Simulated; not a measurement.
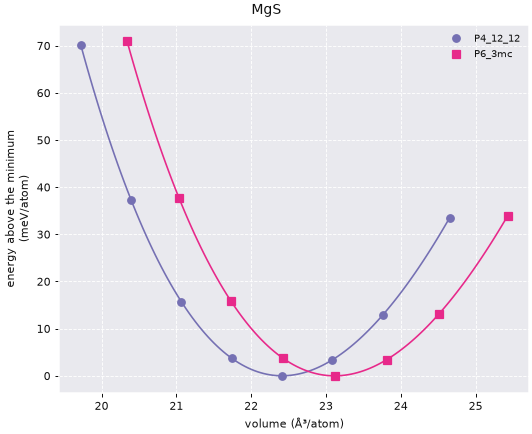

The plot gives the computed energy above the minimum against volume, with one curve for each structure, for MgS. Each energy curve has its own zero, so the curves don't rank the structures.

Calculation: third-order Birch-Murnaghan fit to density functional energies at scaled volumes of the given relaxed cell, shape and atoms relaxed at each volume (as far as symmetry leaves them free); energies count from the fitted minimum; plane waves with PAW datasets, Γ-centred k mesh. Level: PBE, no spin polarisation.

```json
{"setting": "wave cutoff", "value": "420 eV"}
{"setting": "occupations", "value": "Gaussian"}
{"setting": "smearing width", "value": "0.02 eV"}
```

Settings that differ: P4_12_12: k mesh 4×4×6; P6_3mc: k mesh 6×6×2.

### Order the curves by fitted equilibrium volume, smallest first.

P4_12_12 22.41, P6_3mc 23.11 Å³/atom.

### Order the curves by fitted bulk modulus, smallest first.

P6_3mc 55.2, P4_12_12 56.3 GPa.

Wall time of the runs with 8 atoms in the input, where recorded: PBE fixed-volume relaxation (14 runs), 16 to 68 s each; PBE cell relaxation (2 runs), 15 to 59 s each. They ran on one thread of Arm Neoverse V1. Each time covers all that its run computed. The hosts were shared with other jobs. The program was a development build.
